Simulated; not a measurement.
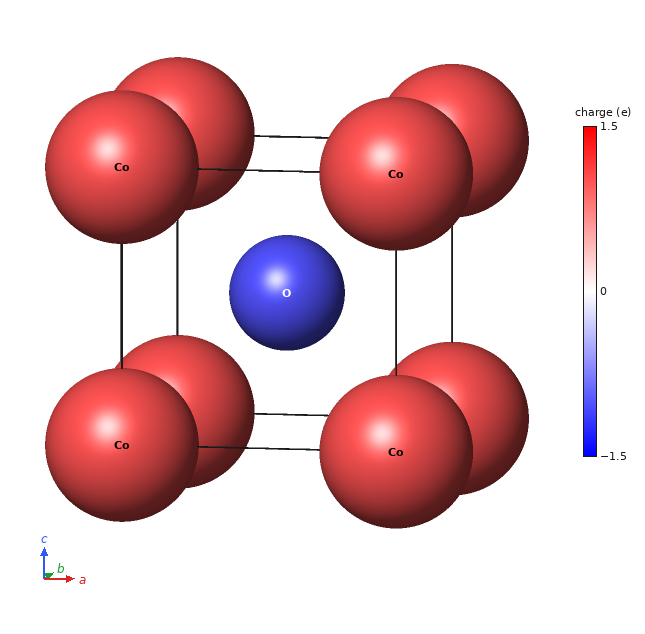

Spheres-only drawing of the structure, looking slightly off an axis. The edges of the simulation cell are marked. The atoms of this CoO cell are coloured by their Bader charge.

Run with DFT, PAW plane waves, r2SCAN and these settings: a 500 eV plane-wave basis, a 13×13×13 k-point grid, Fermi-Dirac smearing of 0.018 eV, no spin polarisation (a spin-restricted run, not always the ground state). The pressure of the cell is -28 GPa.

Describe the charge distribution among the elements.

Most positive: Co; most negative: O. Charges: about Co +1.0 e; O -1.0 e.

The model is a generated cell, made by putting these elements into a known structure type (the compound may or may not exist in this form); its atoms and cell weren't optimised. It went into a calculation with the program.

At this level of theory the cell isn't at rest (stretched, at -28 GPa), so its distances can differ from those at equilibrium, the more so the softer the solid.

Cost: the run behind this (2 atoms in its input) took 14 s on one thread (processor not recorded). The program was a development build.
